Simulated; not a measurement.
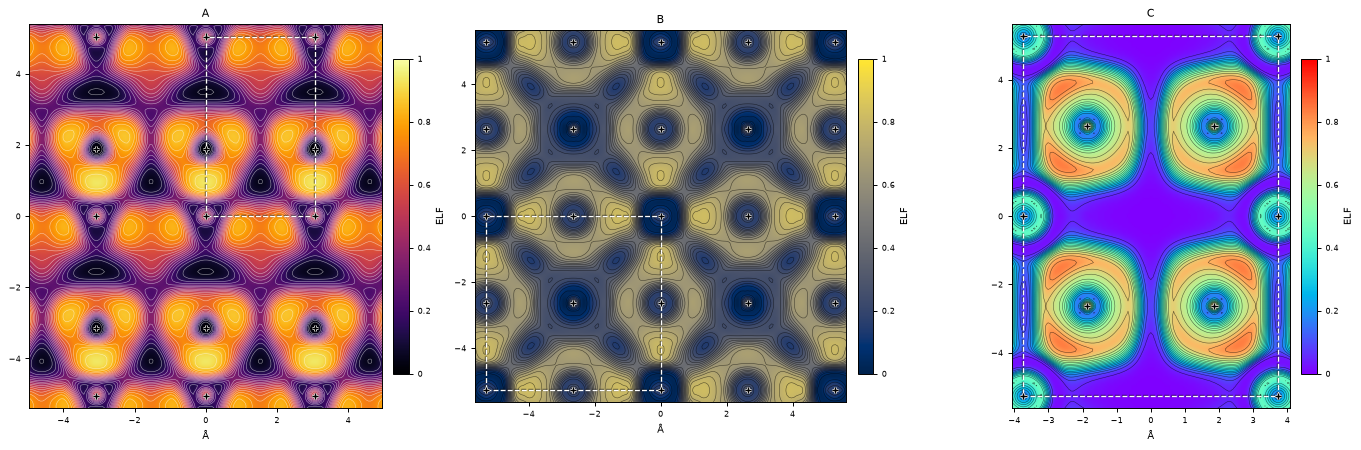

The electron localisation function of 3 systems, each on a plane through atoms (crosses mark nuclei in the plane).

Method: DFT, r2SCAN+rVV10, plane waves, PAW.

System 1: AlGaAs2, the (11̄0) plane of the conventional cell. Space group P4/mmm; a cell that goes back to a database of computed crystals (as listed there, or changed since), not necessarily the ambient phase; started from the CaCeN2-123 prototype, which need not be the ambient phase.

```yaml
crystal:
  lattice:
    - [3.73469, 0.00000, 0.00000]
    - [0.00000, 3.73469, 0.00000]
    - [0.00000, 0.00000, 5.28439]
  atoms:
    - { symbol: Al, position: [0.00000, 0.00000, 0.00000] }
    - { symbol: Ga, position: [0.50000, 0.50000, 0.50000] }
    - { symbol: As, position: [0.00000, 0.00000, 0.50000] }
    - { symbol: As, position: [0.50000, 0.50000, 0.00000] }
```

System 2: MgI2, the (011) plane of the conventional cell. Space group Fm-3m; a cell that goes back to a database of computed crystals (as listed there, or changed since), not necessarily the ambient phase; started from the CaF2-225 prototype, which need not be the ambient phase.

```
Mg I
1.0
     7.46290    0.00000    0.00000
     0.00000    7.46290    0.00000
     0.00000    0.00000    7.46290
Mg I
4 8
Cartesian
  0.0000 0.0000 0.0000
  3.7315 3.7315 0.0000
  3.7315 0.0000 3.7315
  0.0000 3.7315 3.7315
  5.5972 1.8657 1.8657
  1.8657 5.5972 1.8657
  1.8657 1.8657 5.5972
  5.5972 5.5972 5.5972
  1.8657 1.8657 1.8657
  5.5972 5.5972 1.8657
  5.5972 1.8657 5.5972
  1.8657 5.5972 5.5972
```

System 3: SiC, the (100) plane of the conventional cell. Space group P6₃mc; started from the wurtzite prototype, which need not be the ambient phase.

```yaml
crystal:
  lattice:
    - [3.07236, 0.00000, 0.00000]
    - [-1.53618, 2.66075, 0.00000]
    - [0.00000, 0.00000, 5.04388]
  atoms:
    - { symbol: Si, position: [0.33333, 0.66667, 0.99962] }
    - { symbol: Si, position: [0.66667, 0.33333, 0.49962] }
    - { symbol: C, position: [0.33333, 0.66667, 0.37538] }
    - { symbol: C, position: [0.66667, 0.33333, 0.87538] }
```

**Which map belongs to which system?**

Panel A is system 3, SiC: the plane holds Si and C. Si–C (1.90 Å): the ELF peaks at about 0.95 between the atoms, as expected for a covalent bond. Panel B is system 1, AlGaAs2: the plane holds Al, Ga and As. Al–As (2.64 Å): the ELF peaks at about 0.80 between the atoms. Panel C is system 2, MgI2: the plane holds Mg and I. Mg–I (3.23 Å): the ELF peaks at about 0.85 in the valence shell of I, 1.4 Å from its nucleus, and falls to about 0 next to Mg: a closed-shell, largely ionic contact.

Wall time of the runs: r2SCAN+rVV10 single point (4 atoms), 5.9 s; r2SCAN+rVV10 relaxation (2 runs, 3 to 4 atoms), 15 to 18 s each. They ran on 2 threads of AMD EPYC 7R13 (Zen 3). Launch command of the longest: `dft run input.yaml --threads 2 --pin off --max-ram 20275MiB --backend cpu --events-out ev --progress --plain --runs-dir out`. Each time covers all that its run computed. The hosts were shared, so the times are rough. The program was a development build.
